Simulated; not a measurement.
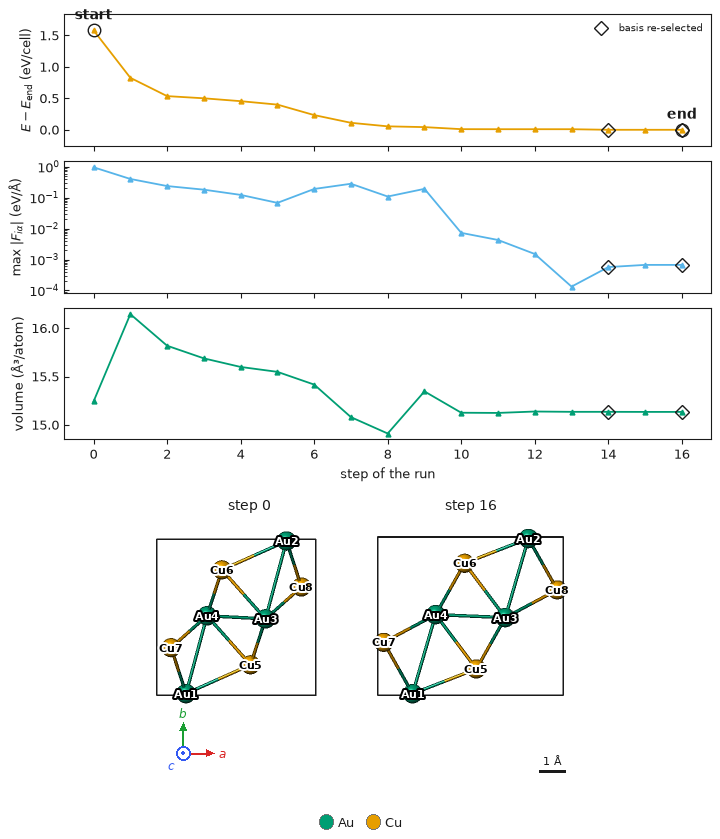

First and last geometry of a relaxation of crystalline CuAu (a generated structure, set up in Pnma), with the history of the run. The picture is a ball-and-stick view of the cell of the calculation, seen along the c axis.

The start is a swapped structure.

All numbers below come from DFT, PAW plane waves, r2SCAN. (plane-wave cutoff 500 eV; k-point mesh 4 × 4 × 8; occupations cold; smearing width 0.1558 eV; no spin polarisation; cell and atoms relaxed; at most 60 steps)

Q: Read the history and describe the run.

A: It converged. The energy falls by 1.582 eV per cell of the calculation in 14 accepted moves (16 points after the start). Largest force component: 0.96 eV/Å at the start, 0.00067 eV/Å at the end. The pressure goes from 11.05 to 0.00 GPa. At 2 points the geometry stayed and the basis and grid were re-selected for the new cell (energy shift of 9.1 meV per cell of the calculation at most each time). The largest moves relative to the cell, 0.45 Å, are those of Cu5, Cu6, Cu7 and Cu8. Cu5 goes along [−2 −1 0]. Largest moves by element: Cu 0.45 Å, Au 0.03 Å. Cell: a 6.151 → 7.175 Å (+16.6 %), b 6.026 → 6.120 Å (+1.6 %), c 3.290 → 2.757 Å (−16.2 %). Volume −0.7 %. Some distances before and after: Cu5–Cu6 3.075 → 2.497 Å, Cu5–Cu5 3.290 → 2.757 Å, Au1–Au1 3.290 → 2.757 Å, Au1–Au2 2.801 → 3.028 Å. The space group stays Pnma (No. 62).

Time and hardware: the run behind this (8 atoms in its input) needed 15 min (wall time) on 2 threads of Arm Neoverse V1, with a peak memory of 1 GiB. Launch command: `dft run input.yaml --threads 2 --pin off --max-ram 2560MiB --backend cpu --events-out ev --progress --plain --runs-dir out`. The host was shared, so the time is rough. The program was a development build.
